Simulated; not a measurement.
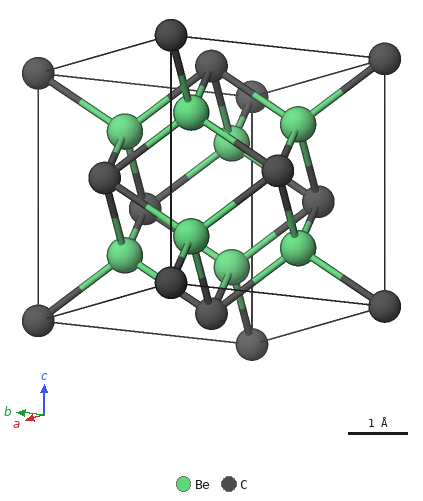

Phonons of a crystal of Be2C (a generated structure), space group Fm-3m (No. 225), at the zone centre. A ball-and-stick model of the conventional cell (4 times the calculation's cell), seen from a free direction. Lengths and directions refer to the drawn axes.

Computed with DFT PBE, scalar-relativistic, plane waves, PAW.

The input:
```yaml
crystal:
  lattice:
    - [0.0, 2.1642529258, 2.1642529258]
    - [2.1642529258, 0.0, 2.1642529258]
    - [2.1642529258, 2.1642529258, 0.0]
  atoms:
    - { symbol: Be, position: [0.75, 0.75, 0.75] }
    - { symbol: Be, position: [0.25, 0.25, 0.25] }
    - { symbol: C, position: [0.0, 0.0, 0.0] }
basis:
  ecutwfc: 420
kpoints:
  mp_grid: { grid: [12, 12, 12] }
hamiltonian:
  xc: pbe
scf:
  occupations: { method: fixed }
output:
  eigenvalues: true
phonons:
  method: dfpt
  dielectric: true
  rigid_motions: translations
  eigenvectors: true
  qmesh: [4, 4, 4]
  temperatures: { t_max: 1000, t_step: 100 }
  qpath:
    path:
      - [[0.0, 0.0, 0.0], [0.5, 0.0, 0.5], [0.625, 0.25, 0.625]]
      - [[0.375, 0.375, 0.75], [0.0, 0.0, 0.0], [0.5, 0.5, 0.5], [0.5, 0.25, 0.75], [0.5, 0.0, 0.5]]
    npoints: 8
```

Run as
```bash
dft run input.yaml --threads 1 --pin off --max-ram 2560MiB --backend cpu --events-out ev --progress --plain --runs-dir out
```

Frequencies are those without the non-analytic (LO–TO) term.

Question: Which optical modes does it have, at what frequencies, and is it stable there?

Answer: The calculation's cell holds 3 atoms, so there are 6 optical modes, in 2 levels. The optical modes span T₁u + T₂g. No level is unstable.

```csv
level,symmetry,frequency (cm⁻¹),activity
1,T₁u,634,infrared-active
2,T₂g,696,Raman-active
```

The displacement patterns (one member of each degenerate set):

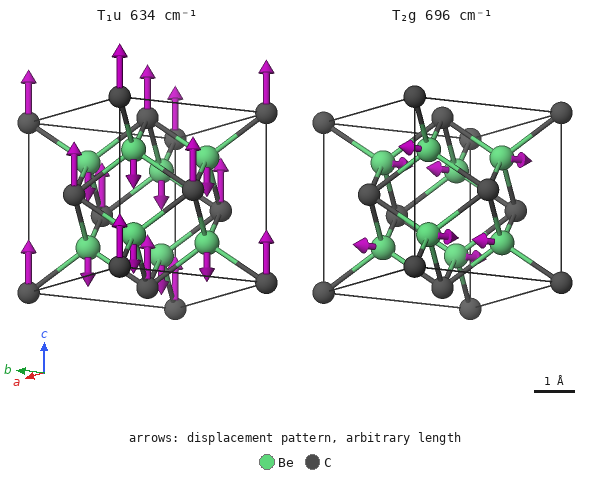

Time and hardware: the PBE phonon run behind this needed 7.5 min of wall time on one thread of Intel Xeon at 2.5 GHz (Skylake/Cascade Lake), with a peak memory of 1 GiB. The host was shared, so the time is rough. The program was a development build.
